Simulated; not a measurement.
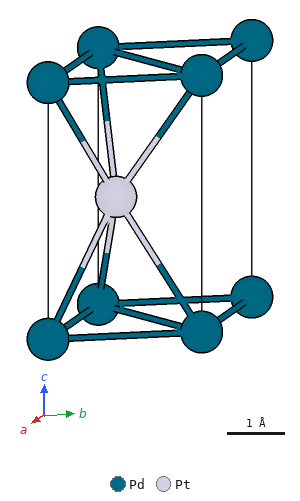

Phonons of solid PdPt (a generated structure), at the zone centre. Style: ball-and-stick. Shown: the cell of the calculation, slightly off an axis.

Level of theory: DFT PBE, scalar-relativistic, plane waves, PAW. Settings: plane-wave cutoff 420 eV; k-point mesh 24 × 24 × 12; occupations fermi dirac; smearing width 0.15 eV; no spin polarisation.

The frequencies depend somewhat on the k-mesh and the smearing.

### Give the spectrum at this point.

The calculation's cell holds 2 atoms, so there are 3 optical modes, in 2 levels. The optical modes span E′ + A₂″. No level is unstable.

| level | symmetry | frequency (cm⁻¹) | activity |
| --- | --- | --- | --- |
| 1 | E′ | 62 | infrared- and Raman-active |
| 2 | A₂″ | 189 | infrared-active |

The crystal is a metal, so free carriers screen the infrared response.

The displacement patterns (one member of each degenerate set):

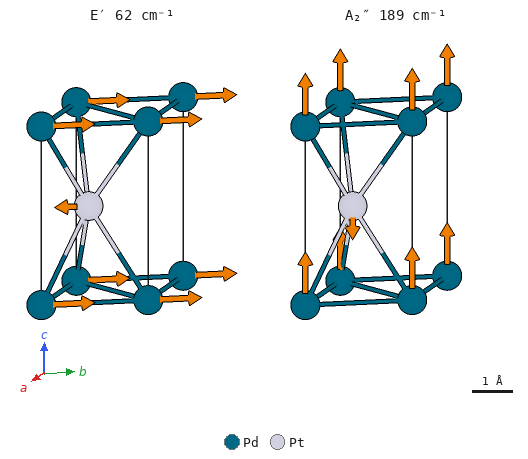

The PBE phonon run behind this needed 4.2 min of wall time on one thread of Intel Xeon 6975P-C (Granite Rapids), with a peak memory of 1.7 GiB. The host was shared with other jobs. The program was a development build.
